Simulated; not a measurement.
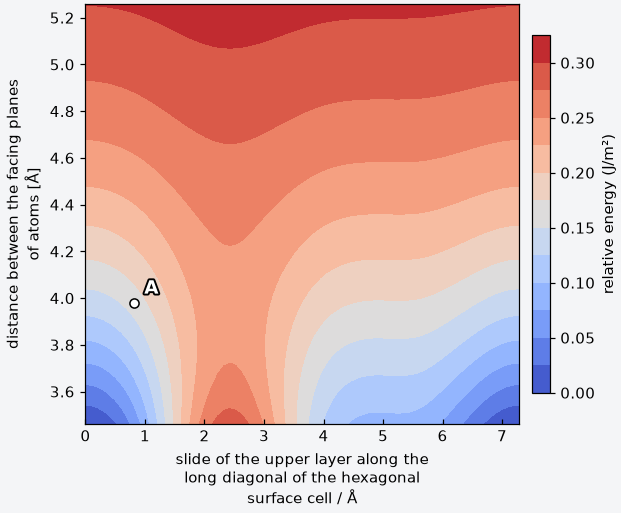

A bilayer of two InP sheets of the honeycomb type (4 atoms in the cell). The upper layer of a bilayer is slid along a line and lifted, both layers rigid. First axis: slide of the upper layer along the long diagonal of the hexagonal surface cell, from P4 above In1. Second axis: distance between the facing planes of atoms. The grid has 9 × 6 points. Points are written as (first, second). Energies are in J/m², from the lowest grid point. These are results of an electronic-structure code, DFT PBE+D3(BJ), scalar-relativistic, plane waves, PAW, not measurements. Settings: cutoff 420 eV, k-mesh 9×9×1, gaussian smearing 0.05 eV, no spin polarisation.

Drawn: filled contours, the point A. Between grid points the surface is interpolated.

> Which way does the force act at A, and how strong is it?

A, at (0.81 Å, 3.98 Å), is not a stationary point. The computed force is 0.056 J/m² for each Å towards smaller values of the first coordinate and 0.17 J/m² for each Å towards smaller values of the second coordinate.

PAW datasets: the set soft_1.

Cost: the run behind this (4 atoms in its input) took 7.2 min of wall time on one thread of Intel Xeon 6975P-C (Granite Rapids). Launch command: `dft run input.yaml --threads 1 --pin off --max-ram 3072MiB --backend cpu --events-out ev --progress --plain --runs-dir out`. The host was shared, so the time is rough. The program was a development build.
